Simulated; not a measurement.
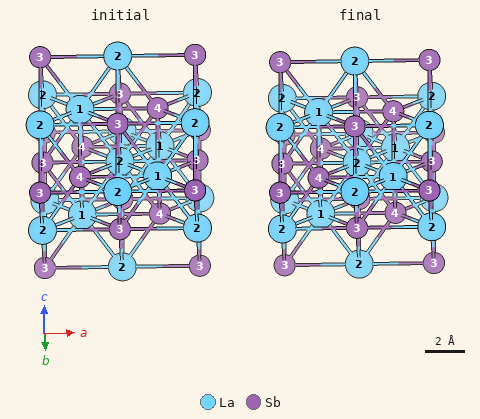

The structure of crystalline LaSb (a generated structure, set up in Fd-3m) (coarse preliminary run) before (left) and after (right) a relaxation, at one scale.

Style: ball-and-stick. Shown: the conventional cell (4 times the calculation's cell), from a free direction. Lengths and directions refer to the drawn axes.

These are results of DFT PBE, scalar-relativistic, plane waves, PAW, not measurements. (plane-wave cutoff 420 eV; k-point mesh 4 × 4 × 4; occupations gaussian; smearing width 0.1 eV; no spin polarisation; cell and atoms relaxed; force threshold 0.04 eV/Å; at most 70 steps)

Question: Summarise the run.

Answer: Over 2 accepted moves (3 points after the start) the energy falls by 60.8 meV per atom. All forces vanish by symmetry, so only the cell relaxes. The pressure goes from −4.81 to −0.17 GPa. At 1 point the geometry stayed and the basis and grid were re-selected for the new cell (energy shift of 0.4 meV per atom at most each time). No atom moves by more than 0.005 Å relative to the cell. Cell: a = b = c 8.114 → 7.814 Å (−3.7 %). Volume −10.7 %. Near-neighbour distances that change, for instance: La1–Sb4 4.057 → 3.907 Å, La1–La2 3.514 → 3.384 Å, La1–Sb3 3.514 → 3.384 Å. The space group stays Fd-3m (No. 227). The run took 19 s on 1 thread of Arm Neoverse N1 (shared host), peak memory 0.4 GiB.
